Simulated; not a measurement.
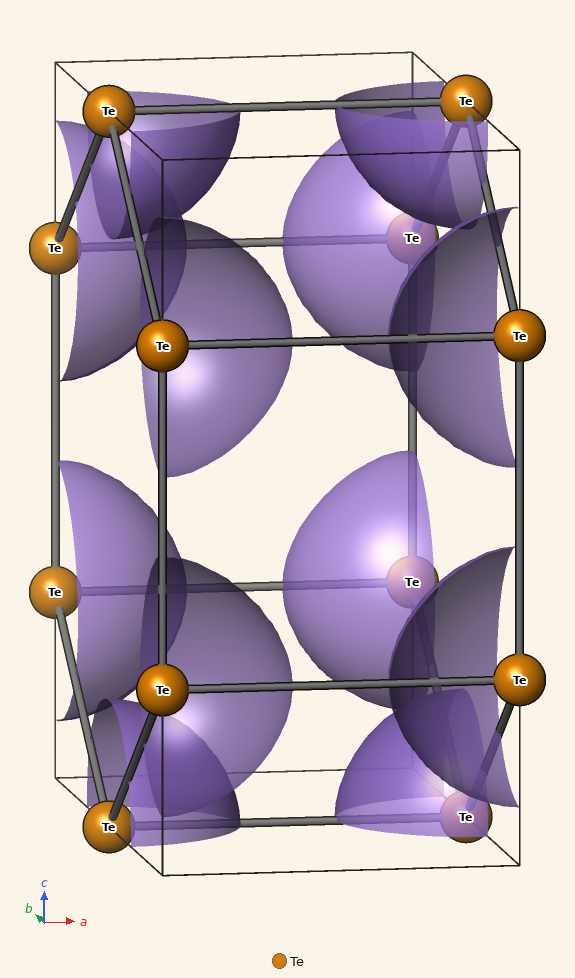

The picture shows: Te. Isosurface of the valence electron density at 0.4 e/Å³ (purple), seen slightly off an axis. Sticks mark near contacts.

Space group Pmmm; a structure generated by program, which may or may not match a known phase.

Level of theory: DFT PBE, scalar-relativistic, plane waves, PAW.

```
Te
1.0
     3.22381    0.00000    0.00000
     0.00000    5.47103    0.00000
     0.00000    0.00000    6.44462
Te
3
Direct
  0.00000 0.00000 0.25952
  0.00000 0.00000 0.74048
  0.00000 0.50000 0.00000
```

### How is the density connected at this value?

At this value the density breaks into separate islands; it holds about 80 % of the electrons treated as valence. It bridges none of the near contacts. It is pinched off along the shortest Te–Te (3.10 Å) and Te–Te (3.21 Å) contacts. On the grid the lowest density along these lines, outside the cores, is 0.27 e/Å³ (Te–Te, 3.10 Å) and 0.22 e/Å³ (Te–Te, 3.21 Å).

### Does the calculation give a band gap?

It has no gap at the Fermi level in this calculation.

The PBE cell relaxation behind this (3 atoms in its input) took 4 min (wall time) on one thread of Arm Neoverse V1, with a peak memory of 0.71 GiB. Launch command: `dft run input.yaml --threads 1 --pin off --max-ram 2560MiB --backend cpu --events-out ev --progress --plain --runs-dir out`. The host was shared, so the time is rough. The program was a development build.
